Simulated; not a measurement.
BaGaGeH (P3m1, No. 156): the geometry relaxed (final pressure about -2.5 GPa) with DFT, PAW plane waves, r2scan; the starting structure was generated, so it need not be a known form of this composition.

```
CELL_PARAMETERS angstrom
4.42247 0.00000 0.00000
-2.21123 3.82997 0.00000
0.00000 0.00000 5.30925
ATOMIC_POSITIONS crystal
Ba 0.00000 0.00000 0.99990
Ga 0.33333 0.66667 0.54807
Ge 0.66667 0.33333 0.44430
H 0.33333 0.66667 0.87263
```

What will a Z-contrast image along [121] show? The image is simulated as a sum over atoms of Z^1.7, blurred by a 0.50 Å probe (no channelling). The probe carries 15 % of its weight in a tail 2.5 times as wide. Shot noise was added.

Answer. The projected structure repeats with a cell of 3.11 × 3.11 Å, 91°; columns of different content but nearly equal brightness can make the image look more symmetric. The brightest columns hold 1 Ba per repeat; in falling brightness follow 1 Ge (about 40 %), 1 Ga (about 35 %). Brightness is counted from the darkest point of the image. The H columns make no clear peak of their own: they are too faint or too near a brighter column. The closest visible columns (Ba and Ga) are 0.94 Å apart in projection. Along the beam the structure repeats every 9.32 Å (by the cell; the image doesn't show it).

```csv
column,atoms along the beam per repeat,peak brightness
Ba,1 Ba,100 %
Ge,1 Ge,40 %
Ga,1 Ga,35 %
H,1 H,<5 %
```

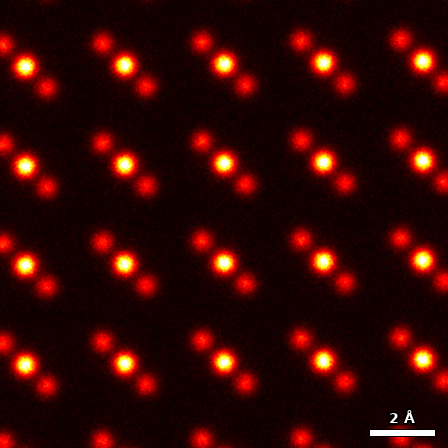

The simulated image.

Time and hardware: the run behind this (4 atoms in its input) took 87 s of wall time on 2 threads of Arm Neoverse V1. The command was `dft run input.yaml --threads 2 --pin off --max-ram 2560MiB --backend cpu --events-out ev --progress --plain --runs-dir out`. The host was shared, so the time is rough. The program was a development build.
